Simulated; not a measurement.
**Single-point calculation, with input and output: EuSi2**

System: EuSi2 (I4₁/amd, 6 atoms in the cell).
Method: DFT PBE, scalar-relativistic, plane waves, PAW, spin-polarised.

The structure was built on a prototype by a generator; it need not be a known phase. Figures and captions count atoms from 1; the log counts them from 0 in places.

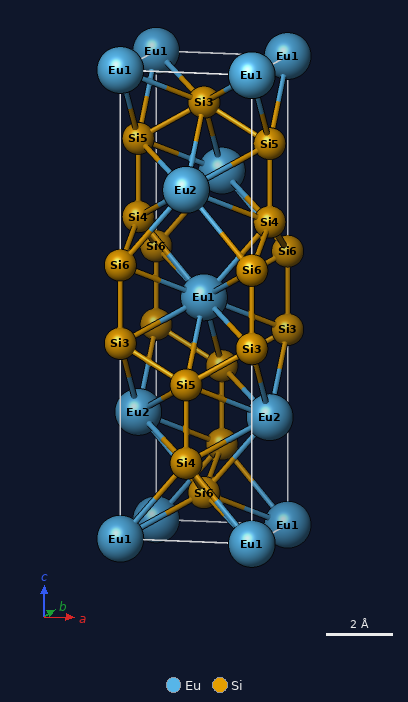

Fig. 1: The structure as given in the input (ball-and-stick view of the cell 2 times as large as that of the calculation, set on its symmetry axes, seen slightly off an axis; atoms are numbered from 1 in the order of the input). An atom can appear more than once, as a periodic image. Near neighbours in the periodic cell (some may lie outside the picture): Eu has 12 Si at 3.20 Å; Si has 6 Eu at 3.20 Å and 3 Si at 2.42 to 2.43 Å.

Summary

```json
{"quantity": "outcome", "value": "converged"}
{"quantity": "space group (tolerance 0.01 Å)", "value": "I4₁/amd (141)"}
{"quantity": "electrons treated", "value": "50"}
{"quantity": "free energy", "value": "−20079.3321 eV"}
{"quantity": "Fermi energy", "value": "10.615 eV"}
{"quantity": "gap on the k-point mesh", "value": "none (metallic)"}
{"quantity": "net moment of the cell", "value": "13.58 μB"}
{"quantity": "integrated absolute moment", "value": "13.86 μB"}
{"quantity": "pressure", "value": "−3.01 GPa"}
{"quantity": "largest force (length of the vector)", "value": "0.203 eV/Å"}
{"quantity": "hardware", "value": "8 threads of Arm Neoverse V1, 24 GiB of memory available, shared host"}
{"quantity": "wall time", "value": "9.8 s (CPU time 66 s)"}
{"quantity": "peak memory", "value": "0.74 GiB"}
```

Remarks

The electronic state found may not be the lowest one.

Input
```yaml
crystal:
  lattice:
    - [-2.09396215, 2.09396215, 7.28065463]
    - [2.09396215, -2.09396215, 7.28065463]
    - [2.09396215, 2.09396215, -7.28065463]
  atoms:
    - { symbol: Eu, position: [0.0, 0.0, 0.0], spin: 7.0 }
    - { symbol: Eu, position: [0.75, 0.25, 0.5], spin: 7.0 }
    - { symbol: Si, position: [0.4165, 0.4165, 0.0] }
    - { symbol: Si, position: [0.1665, 0.6665, 0.5] }
    - { symbol: Si, position: [0.3335, 0.8335, 0.5] }
    - { symbol: Si, position: [0.5835, 0.5835, 0.0] }
basis:
  ecutwfc: 420
kpoints:
  mp_grid: { grid: [6, 6, 6] }
hamiltonian:
  xc: pbe
scf:
  occupations: { method: gaussian, width: 0.1 }
  lower_state_search: "off"
output:
  forces: true
  stress: true
  eigenvalues: true
  populations: true
  hubbard: { sites: [{ species: Eu, l: f }] }
magnetization:
  spin_polarized: true
```

Launch command:
```bash
dft run input.yaml --threads 8 --pin off --max-ram 14336MiB --backend cpu --events-out ev --progress --plain --runs-dir out
```

Log
```
basis.fft_grid_basis auto: the FFT boxes are laid along the combinations [[1, 0, 1], [0, 1, 1], [0, 0, 1]] of the cell's own vectors, 4.188, 4.188 and 7.860 Å long. The dense box has 30×30×54 points. Along the cell's own vectors, as sized, it would have 54×54×54, 3.24 times as many. Of the 16 symmetry operations that the crystal satisfies within crystal.symmetry.tolerance (time reversal apart; of a slab, those that keep its plane) the dense box along the cell's own vectors carries 16, and the one as laid loses 12 of those. basis.fft_grid_basis: typed keeps the cell's own vectors: state it where this run's energies or levels are differenced outside the engine with another run's, or held beside a run that keeps those vectors.
Eu: projections on atomic orbitals take those of the free atom [Kr 4d10] 4f7 5s2 5p6 5d0 6s2, of charge +0.00 (hamiltonian.pseudopotentials.projection_atoms); the dataset's partial waves leave at most 1.0e-3 of an orbital's norm unspanned inside its sphere
Engine: dft, aarch64-unknown-linux-gnu
Pseudopotentials: kind: paw
Pseudopotential: Eu, paw, valence charge 17, recommended cutoff 420 eV (normal), Eu.paw
Pseudopotential: Si, paw, valence charge 4, recommended cutoff 420 eV (normal), Si.paw
Functional definition: PBE
  parameter kappa = 0.804
  parameter beta = 0.06672455060314922
  exchange = pbe_x(kappa = kappa, mu = beta*pi^2/3)
  correlation = pbe_c(beta = beta)
Crystal: 6 atoms, lattice volume = 127.693 Å³
Basis set: ecut = 420 eV, 2477 PW (Γ), FFT grids on a1+a3, a2+a3, a3, exchange–correlation on 60×60×108 points (8 copies of the dense FFT grid, shifted against one another)
Bands: 39, of which v1, the nominal top of the filled ones, is band 25 counted from 1 (24 counted from 0)
Symmetry: 16 space group operations
Space group: I41/amd (ITA 141), of the structure as read, at distance tolerance 5.0e-5 Å
Magnetic group: BNS 141.551 (UNI 1211), of the structure as read, at distance tolerance 5.0e-5 Å
k-points: 30 of 216
Non-local potential: Eu, projectors of the file, l = 0: 3, l = 1: 2, l = 2: 2, l = 3: 3
Non-local potential: Si, projectors of the file, l = 0: 2, l = 1: 2, l = 2: 2
PAW form: soft (Blöchl's): semilocal exchange-correlation on the pseudo side does not see the compensation charge
PAW one-centre angular grid: Eu, 590 points (default); XC on 64 Gauss nodes
PAW one-centre angular grid: Si, 110 points (default); XC on 64 Gauss nodes
Initial density: superposition of atomic densities (chi_scale 0.1, normalization cell)
Starting moments: Σ|m| = 14 μB on 2 of 6 sites
Initial wavefunctions: pseudopotential atomic-orbital guess
Functional: x = pbe(κ = 0.804, μ = 0.2195149727645171), c = pbe(β = 0.06672455060314922)
SCF iter   1: F=—  HF=-20074.652856 eV  |F-HF|=—  |Δ(HF+E_count)|=         —  Δρ=2.40e-1 (↑2.40e-1 ↓1.92e-1)  dr2=3.31e0  dr2_m=5.46e1  M=14.581 μB ∫|m|=14.724 μB  β_m=1.00  ethr=3.10e-3  ⟨swp⟩=7.0  Hψ=11104  notcnv=0
preconditioner: auto → Kerker (q_TF=auto, 2.334 Å⁻¹)  [metal: Δε(μ)=0.002 eV  Ē_g=9.493 eV  σ=0.100 eV  W_gap=0.01  n_scr=32 (ndim 8)  ℏωp=22.3 eV  f_vac=0.000  D(μ)=2.91/eV (n_scr^D=20)]
spin=Collinear: Kerker preconditioning applied to the charge; magnetization (m = ρ↑ − ρ↓) channel mixes plain (no charge-response kernel on spin).
SCF iter   2: F=—  HF=-20062.309237 eV  |F-HF|=—  |Δ(HF+E_count)|=    1.23e1  Δρ=2.06e-2 (↑1.34e-2 ↓2.06e-2)  dr2=1.15e0  dr2_m=7.42e-2  M=13.409 μB ∫|m|=13.677 μB  β_m=0.30  ethr=3.10e-3  ⟨swp⟩=3.8  Hψ=6520  notcnv=0  defer=155
SCF iter   3: F=—  HF=-20070.164501 eV  |F-HF|=—  |Δ(HF+E_count)|=    7.86e0  Δρ=3.59e-2 (↑3.59e-2 ↓1.13e-2)  dr2=1.01e0  dr2_m=5.57e-1  M=13.966 μB ∫|m|=14.244 μB  β_m=1.00  ethr=2.30e-3  ⟨swp⟩=2.4  Hψ=4394  notcnv=0  defer=157
SCF iter   4: F=—  HF=-20074.183343 eV  |F-HF|=—  |Δ(HF+E_count)|=    4.02e0  Δρ=1.18e-1 (↑1.18e-1 ↓8.22e-3)  dr2=1.78e1  dr2_m=4.14e0  M=12.001 μB ∫|m|=12.239 μB  β_m=0.30  ethr=2.02e-3  ⟨swp⟩=4.5  Hψ=6750  notcnv=0  defer=182
SCF iter   5: F=—  HF=-20076.609555 eV  |F-HF|=—  |Δ(HF+E_count)|=    2.43e0  Δρ=1.21e-2 (↑1.21e-2 ↓9.24e-3)  dr2=1.26e-2  dr2_m=1.32e-1  M=13.598 μB ∫|m|=13.875 μB  β_m=1.00  ethr=2.02e-3  ⟨swp⟩=3.8  Hψ=5855  notcnv=0  defer=146
SCF iter   6: F=—  HF=-20077.421789 eV  |F-HF|=—  |Δ(HF+E_count)|=   8.12e-1  Δρ=3.85e-3 (↑3.85e-3 ↓1.47e-3)  dr2=2.70e-2  dr2_m=2.33e-3  M=13.617 μB ∫|m|=13.905 μB  β_m=1.00  ethr=2.53e-5  ⟨swp⟩=2.5  Hψ=4843  notcnv=0  defer=142
SCF iter   7: F=—  HF=-20078.432774 eV  |F-HF|=—  |Δ(HF+E_count)|=    1.01e0  Δρ=1.39e-2 (↑1.39e-2 ↓1.29e-3)  dr2=2.15e-1  dr2_m=6.46e-2  M=13.425 μB ∫|m|=13.693 μB  β_m=0.30  ethr=2.53e-5  ⟨swp⟩=3.1  Hψ=5091  notcnv=0  defer=143
SCF iter   8: F=—  HF=-20078.887285 eV  |F-HF|=—  |Δ(HF+E_count)|=   4.55e-1  Δρ=4.55e-3 (↑4.55e-3 ↓5.96e-4)  dr2=2.96e-2  dr2_m=5.67e-3  M=13.520 μB ∫|m|=13.797 μB  β_m=1.00  ethr=2.53e-5  ⟨swp⟩=2.0  Hψ=4714  notcnv=0  defer=151
SCF iter   9: F=—  HF=-20079.137964 eV  |F-HF|=—  |Δ(HF+E_count)|=   2.51e-1  Δρ=1.60e-3 (↑5.37e-4 ↓1.60e-3)  dr2=2.46e-3  dr2_m=1.16e-3  M=13.560 μB ∫|m|=13.840 μB  β_m=1.00  ethr=2.53e-5  ⟨swp⟩=2.3  Hψ=3843  notcnv=0  defer=151
SCF iter  10: F=—  HF=-20079.224128 eV  |F-HF|=—  |Δ(HF+E_count)|=   8.62e-2  Δρ=3.31e-4 (↑2.54e-4 ↓3.31e-4)  dr2=3.83e-4  dr2_m=2.62e-5  M=13.569 μB ∫|m|=13.850 μB  β_m=1.00  ethr=4.93e-6  ⟨swp⟩=2.1  Hψ=3531  notcnv=0  defer=151
SCF iter  11: F=—  HF=-20079.277042 eV  |F-HF|=—  |Δ(HF+E_count)|=   5.29e-2  Δρ=2.23e-4 (↑2.23e-4 ↓1.05e-4)  dr2=2.56e-5  dr2_m=2.59e-5  M=13.576 μB ∫|m|=13.858 μB  β_m=0.30  ethr=7.66e-7  ⟨swp⟩=2.2  Hψ=4138  notcnv=0  defer=151
Mixer restart at iter 11: flushing history
spin-set hold released at iteration 11 (site moments contracting): the magnetisation degrees of freedom join the quasi-Newton model from the next iteration; the mixer history was flushed
SCF iter  12: F=—  HF=-20079.304341 eV  |F-HF|=—  |Δ(HF+E_count)|=   2.73e-2  Δρ=3.21e-4 (↑3.21e-4 ↓1.86e-4)  dr2=1.82e-4  dr2_m=3.14e-5  M=13.579 μB ∫|m|=13.861 μB  β_m=0.65  ethr=5.11e-8  ⟨swp⟩=3.0  Hψ=4527  notcnv=0  defer=152
SCF iter  13: F=—  HF=-20079.333807 eV  |F-HF|=—  |Δ(HF+E_count)|=   2.95e-2  Δρ=4.14e-3 (↑4.14e-3 ↓2.77e-4)  dr2=1.96e-2  dr2_m=5.41e-3  M=13.533 μB ∫|m|=13.809 μB  β_m=0.40  ethr=5.11e-8  ⟨swp⟩=3.7  Hψ=6393  notcnv=0  defer=152
SCF iter  14: F=—  HF=-20079.332089 eV  |F-HF|=—  |Δ(HF+E_count)|=   1.72e-3  Δρ=1.06e-3 (↑1.06e-3 ↓2.30e-4)  dr2=8.98e-4  dr2_m=4.80e-4  M=13.567 μB ∫|m|=13.847 μB  β_m=0.70  ethr=5.11e-8  ⟨swp⟩=3.0  Hψ=4989  notcnv=0  defer=158
SCF iter  15: F=—  HF=-20079.332074 eV  |F-HF|=—  |Δ(HF+E_count)|=   1.54e-5  Δρ=5.76e-4 (↑5.76e-4 ↓8.68e-5)  dr2=3.09e-4  dr2_m=1.25e-4  M=13.571 μB ∫|m|=13.851 μB  β_m=0.85  ethr=5.11e-8  ⟨swp⟩=2.0  Hψ=2965  notcnv=0  defer=158
SCF iter  16: F=—  HF=-20079.332053 eV  |F-HF|=—  |Δ(HF+E_count)|=   2.06e-5  Δρ=5.65e-5 (↑5.65e-5 ↓3.71e-6)  dr2=4.05e-6  dr2_m=9.47e-7  M=13.576 μB ∫|m|=13.857 μB  β_m=0.68  ethr=5.11e-8  ⟨swp⟩=2.0  Hψ=2986  notcnv=0  defer=158
iter 17 met the thresholds in force, and the SCF goes on: an eigenvalue changes by 0.75 meV, over its tolerance of 0.50 meV (output.eigenvalues, Limitations)
SCF iter  17: F=-20079.332051 eV  HF=-20079.332051 eV  |F-HF|=3.22e-8  |Δ(HF+E_count)|=   2.75e-6  Δρ=4.80e-6 (↑4.80e-6 ↓1.52e-6)  dr2=4.92e-8  dr2_m=6.03e-9  M=13.577 μB ∫|m|=13.858 μB  β_m=0.84  ethr=2.00e-10  ⟨swp⟩=14.1  Hψ=14724  notcnv=0
iter 18 met the thresholds in force, and the SCF goes on: an eigenvalue changes by 1.12 meV, over its tolerance of 0.50 meV (output.eigenvalues, Limitations)
SCF iter  18: F=-20079.332051 eV  HF=-20079.332051 eV  |F-HF|=7.19e-8  |Δ(HF+E_count)|=   8.56e-9  Δρ=6.73e-6 (↑6.73e-6 ↓7.68e-7)  dr2=6.89e-8  dr2_m=1.17e-8  M=13.577 μB ∫|m|=13.858 μB  β_m=1.00  ethr=9.85e-11  ⟨swp⟩=2.2  Hψ=6316  notcnv=0
Mixer restart at iter 18: flushing history
SCF iter  19: F=-20079.332042 eV  HF=-20079.332051 eV  |F-HF|=9.44e-6  |Δ(HF+E_count)|=   7.53e-7  Δρ=7.80e-5 (↑7.80e-5 ↓5.57e-6)  dr2=8.68e-6  dr2_m=1.69e-6  M=13.576 μB ∫|m|=13.857 μB  β_m=1.00  ethr=9.85e-11  ⟨swp⟩=3.1  Hψ=4334  notcnv=0  κ⁻¹=1.0e0(r=1)
SCF iter  20: F=-20079.332051 eV  HF=-20079.332051 eV  |F-HF|=3.71e-10  |Δ(HF+E_count)|=   7.58e-7  Δρ=4.71e-7 (↑4.71e-7 ↓1.02e-7)  dr2=3.24e-10  dr2_m=6.83e-11  M=13.577 μB ∫|m|=13.858 μB  ethr=9.85e-11  ⟨swp⟩=3.1  Hψ=9282  notcnv=0
SCF 1 converged in 20 iterations: F = -20079.332051 eV  dr2 = 3.24e-10
  greatest PAW one-centre occupation: 0.999 electrons in one spin orbital (limit 2), on the Eu atom at site 1 (counted from 0), in its partial waves of l = 0
```

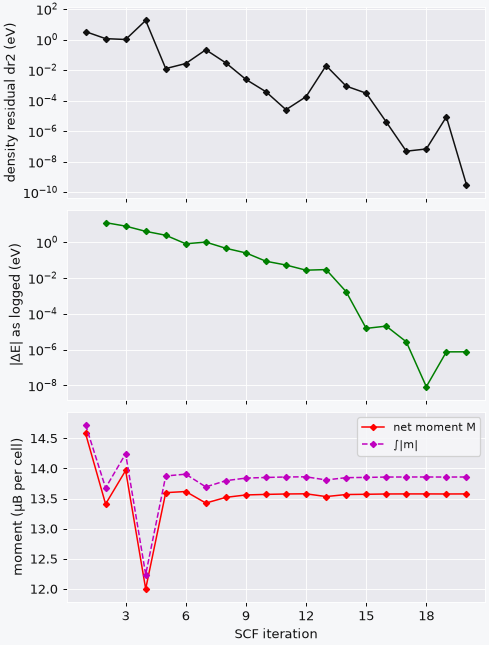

Fig. 2: Convergence of the self-consistent field: density residual dr2, size of the energy change and magnetic moment against the SCF iteration. The residual falls unevenly and jumps up by a factor of two or more 6 times on the way down. The net moment goes from 14.6 to 13.6 μB per cell.

```
SCF converged after 20 iterations
an eigenvalue changed by more than its tolerance at an iteration that met the thresholds in force, so the SCF went on 2 times, its first undamped step at iteration 18: the last check found none over its tolerance
Magnetization: 13.5770 μB (31.7885 up, 18.2115 down)
Absolute magnetization: 13.8579 μB (∫|ρ↑−ρ↓|, with the PAW one-centre terms)
Spin contamination: 0.2213 ħ² per cell (⟨S²⟩ above its minimum at these occupations)
Per-site moments (μB) at R_I (Å): [(6.653976649792998, 1.3204957565497037), (6.653976649792994, 1.3204957565497033), (-0.0254053099351176, 0.9973089930210227), (-0.02540530993511745, 0.9973089930210227), (-0.025405309935117748, 0.9973089930210227), (-0.02540530993511769, 0.9973089930210227)]
Free energy (F): -20079.332051 eV
Harris-Foulkes:  -20079.332051 eV  (|F-HF|=3.71e-10)
Internal energy: -20079.313447 eV  (E = F + TS)
E sigma→0 (E₀):  -20079.322749 eV
Entropy (-TS):   -0.018604 eV (-3.101 meV/atom)
Fermi energy:    10.614634 eV
--- Per-component energies (eV) ---
  E_band       = 45.303404
  E_kinetic    = 876.377464
  E_local      = -4262.318695  (includes V_loc(G=0)·N_el)
  E_nonlocal   = 1022.793484
  E_hartree    = 1722.717477
  E_xc         = -582.947954
  E_vxc        = -602.906418  (∫ρ·V_xc dr)
  E_paw        = -14812.603652  (= ΣΔE_a)
  E_vpaw       = -434.078676  (= ΣTr[D̂ρ^β])
  E_aug_tail   = 0.000027  (compensation charges beyond the density's cutoff)
  E_ewald      = -4043.331598
  E_smearing   = -0.018604  (= −TS)
  E_closure    = 0.000000  (closes the sum)
  Σ components = -20079.332051   (vs F -20079.332051, Δ=0.00e0)
--- Forces (eV/Å), atoms counted from 1 ---
  atom   1  Eu    -0.00000000    -0.00000000     0.00000000
  atom   2  Eu    -0.00000000     0.00000000     0.00000000
  atom   3  Si    -0.00000000    -0.00000000     0.20318411
  atom   4  Si     0.00000000     0.00000000     0.20318411
  atom   5  Si    -0.00000000    -0.00000000    -0.20318411
  atom   6  Si     0.00000000     0.00000000    -0.20318411
  max |Σ_I F_I| component: 8.33e-17 eV/Å
--- Stress (GPa, compression-positive) ---
       -1.331391      -0.000000       0.000000
       -0.000000      -1.331391       0.000000
        0.000000       0.000000      -6.374012
  P = ⅓ Tr σ = -3.0123 GPa (-30.123 kbar)
--- Band table (eV; the first three rows and the last of 60) ---
  k-point 0 ↑: bands = ["-30.5498", "-30.5413", "-9.4163", "-9.2555", "-9.2555", "-9.2490", "-9.2490", "-9.1952", "-0.6806", "1.5169", "2.5513", "7.3935", "7.3935", "7.8455", "8.4200", "8.6265", "8.6265", "9.5620", "9.8127", "10.0682", "10.0859", "10.0859", "10.0923", "10.0923", "10.1444", "10.1474", "10.2110", "10.2783", "10.2783", "10.3546", "10.3546", "10.3590", "10.8529", "10.9607", "12.2683", "12.8681", "13.1219", "13.1219", "13.1223"]
  k-point 1 ↑: bands = ["-30.5469", "-30.5396", "-9.3882", "-9.2982", "-9.2950", "-9.2919", "-9.2808", "-9.1936", "-0.2535", "1.6617", "2.7307", "6.1027", "6.2231", "7.4320", "7.9965", "8.4447", "9.6855", "9.8172", "9.9676", "10.0062", "10.0946", "10.1103", "10.1245", "10.1302", "10.1726", "10.1744", "10.2075", "10.2350", "10.2414", "10.3200", "10.6208", "10.8013", "10.9385", "11.1836", "11.3144", "12.0758", "12.3353", "13.8378", "13.9193"]
  k-point 2 ↑: bands = ["-30.5408", "-30.5366", "-9.3705", "-9.3686", "-9.3651", "-9.3527", "-9.2997", "-9.2072", "0.6068", "2.2283", "2.2296", "4.7133", "6.0859", "6.6255", "7.5162", "8.2898", "8.9906", "9.3498", "9.9007", "10.0743", "10.1326", "10.1336", "10.1526", "10.1596", "10.1770", "10.1896", "10.1905", "10.1957", "10.2362", "10.2445", "10.2629", "10.3975", "10.7448", "11.8938", "12.3156", "13.4066", "13.7842", "14.3614", "14.3979"]
  k-point 29 ↓: bands = ["-27.5550", "-27.5550", "-7.1207", "-7.1207", "-7.0604", "-7.0604", "-7.0018", "-7.0018", "0.1220", "0.1220", "4.9910", "4.9910", "7.5174", "7.5174", "8.8429", "8.8429", "9.2531", "9.2531", "11.7434", "11.7434", "12.5224", "12.5224", "13.2942", "13.2942", "13.9360", "13.9360", "14.5456", "14.5456", "14.7899", "14.7899", "14.8307", "14.8307", "14.8808", "14.8808", "14.9732", "14.9732", "15.0532", "15.0532", "15.1243"]
--- Löwdin populations: 6 sites ---
  site symbol       q [e]    m [muB]
     0     Eu     17.0439     6.8817
     1     Eu     17.0439     6.8817
     2     Si      3.9250    -0.0517
     3     Si      3.9250    -0.0517
     4     Si      3.9250    -0.0517
     5     Si      3.9250    -0.0517
  spilling = 0.004241 (of n_electrons = 50.000000)
--- Occupation matrices: 2 shells (Löwdin-built; ε = 2.00e-2, provisional) ---
  Eu0 f_4F: site group D2d (-42m)
  Eu0 f_4F up     Tr n = 6.7200  λ = 0.930 0.954 0.954 0.961 0.970 0.975 0.975  [xyz 1.00 A2(1.00) | 6× z3 0.17 E(0.67)]
  Eu0 f_4F dn     Tr n = 0.0377  λ = 0.004 0.004 0.005 0.006 0.006 0.006 0.008  [7× z3 0.14 E(0.57)]
  Eu1 f_4F: site group D2d (-42m)
  Eu1 f_4F up     Tr n = 6.7200  λ = 0.930 0.954 0.954 0.961 0.970 0.975 0.975  [xyz 1.00 A2(1.00) | 6× z3 0.17 E(0.67)]
  Eu1 f_4F dn     Tr n = 0.0377  λ = 0.004 0.004 0.005 0.006 0.006 0.006 0.008  [7× z3 0.14 E(0.57)]
  Tr n, λ and their labels are of the run-group-symmetrised matrices; stabiliser: 16 of 32 elements of G0×{1,Θ} (closed), max defect 2.8e-15 at τ = 4.2e-3
```

File populations.tsv
```
# site	symbol	l	j	q_up	q_dn
# orbitals = lowdin
# n_electrons = 50.000000
# spilling = 0.004241
# projection_atom_Eu: [Kr 4d10] 4f7 5s2 5p6 5d0 6s2
0	Eu	0_5S	-	0.969828	0.974387
0	Eu	0_6S	-	0.176222	0.158450
0	Eu	1_5P	-	2.989882	2.984759
0	Eu	2_5D	-	1.106856	0.925797
0	Eu	3_4F	-	6.719970	0.037717
1	Eu	0_5S	-	0.969828	0.974387
1	Eu	0_6S	-	0.176222	0.158450
1	Eu	1_5P	-	2.989882	2.984759
1	Eu	2_5D	-	1.106856	0.925797
1	Eu	3_4F	-	6.719970	0.037717
2	Si	0_3S	-	0.567371	0.590873
2	Si	1_3P	-	1.369310	1.397495
3	Si	0_3S	-	0.567371	0.590873
3	Si	1_3P	-	1.369310	1.397495
4	Si	0_3S	-	0.567371	0.590873
4	Si	1_3P	-	1.369310	1.397495
5	Si	0_3S	-	0.567371	0.590873
5	Si	1_3P	-	1.369310	1.397495
```

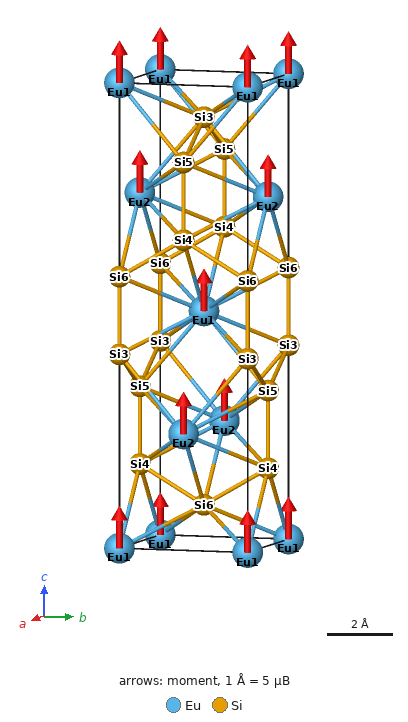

Fig. 3: Magnetic moments of the sites as red arrows (ball-and-stick view of the cell 2 times as large as that of the calculation, set on its symmetry axes, seen slightly off an axis; atoms are numbered from 1 in the order of the input); small moments hardly show. The run is collinear, so the axis drawn is arbitrary. Site moments: Eu1, Eu2 (6.65 μB). They are counted near the atoms and needn't add up to the moment of the cell.

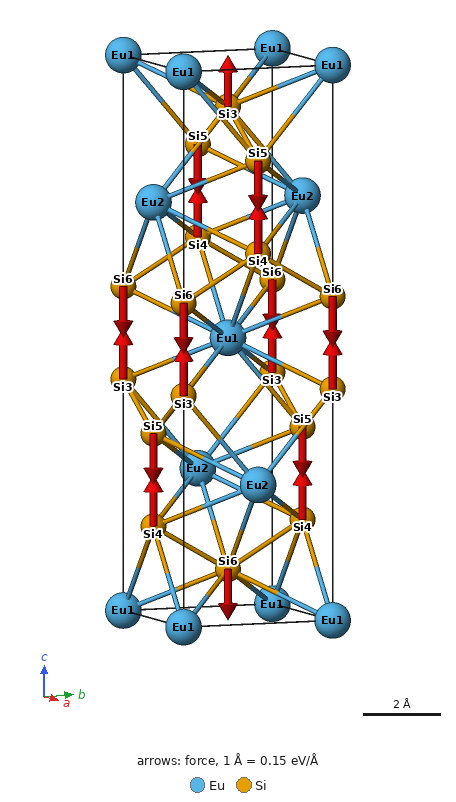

Fig. 4: Forces on the atoms as red arrows (ball-and-stick view of the cell 2 times as large as that of the calculation, set on its symmetry axes, seen slightly off an axis; atoms are numbered from 1 in the order of the input). The largest act on all 4 Si atoms (0.20 eV/Å). The geometry is not a stationary point of this energy.
